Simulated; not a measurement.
Pd

The calculation's input:

```
crystal:
  lattice:
    - [2.9437852505, 0.0, 0.0]
    - [-1.4718926252, 2.5493928102, 0.0]
    - [0.0, 0.0, 9.773413465]
  atoms:
    - { symbol: Pd, position: [0.0, 0.0, 1.0], spin: 0.368 }
    - { symbol: Pd, position: [0.0, 0.0, 0.5], spin: 0.368 }
    - { symbol: Pd, position: [0.3333333333, 0.6666666667, 0.25], spin: 0.373 }
    - { symbol: Pd, position: [0.6666666667, 0.3333333333, 0.75], spin: 0.373 }
hamiltonian:
  xc: blyp
  pseudopotentials:
    kind: paw
    paw:
      Pd: "pseudopotentials/Pd.paw"
basis:
  ecutwfc: 420
  fft_grid_basis: typed
kpoints:
  mp_grid: { grid: [14, 14, 4], shift: [0, 0, 0] }
magnetization:
  spin_polarized: true
scf:
  occupations: { method: fermi_dirac, width: 0.05 }
  lower_state_search: "off"
output:
  stress: true
  write_density: true
  write_potential: true
  elf: true
  volumetric_format: npy
```

Below, planes, directions and counts refer to the conventional cell (a = 2.94 Å, b = 2.94 Å, c = 9.77 Å, α = 90.00°, β = 90.00°, γ = 120.00°).

Space group P6₃/mmc; set up as Pd, dhcp; a generated structure, not necessarily the stable one; changed on purpose from its base cell (volume × 1.12); computed pressure about −11 GPa in this cell; spin-polarised.

The calculation used DFT, BLYP, plane waves (420 eV) with PAW, scalar-relativistic.

What will maps of the valence pseudo-density, electron localisation function and spin density show?

Pd–Pd (2.94 Å): ρ at the midpoint is about 0.2 e/Å³; the ELF is about 0.20 at the midpoint (no localised pair shows between them).
The spin density sits on Pd: +0.4 μB (×4) in one cell of 4 atoms: parallel moments (a ferromagnetic arrangement) in this solution. The cell of the calculation (4 atoms) carries 1.6 μB of net spin moment.

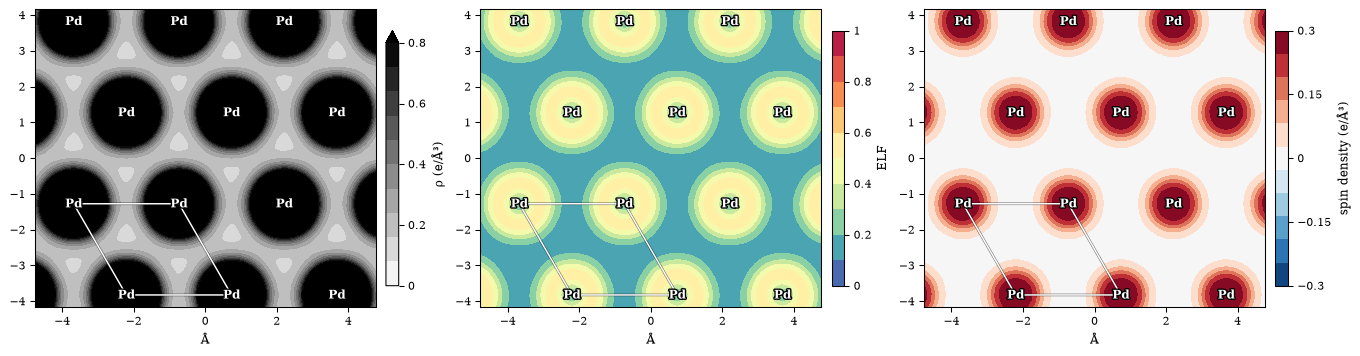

Computed valence pseudo-density, electron localisation function and spin density on the (001) plane of the conventional cell, in this order. 

Timing: the BLYP equation of state behind this (4 atoms in its input) took 23 s (wall time) on 2 threads of Arm Neoverse V2. The host was shared with other jobs. The program was a development build.
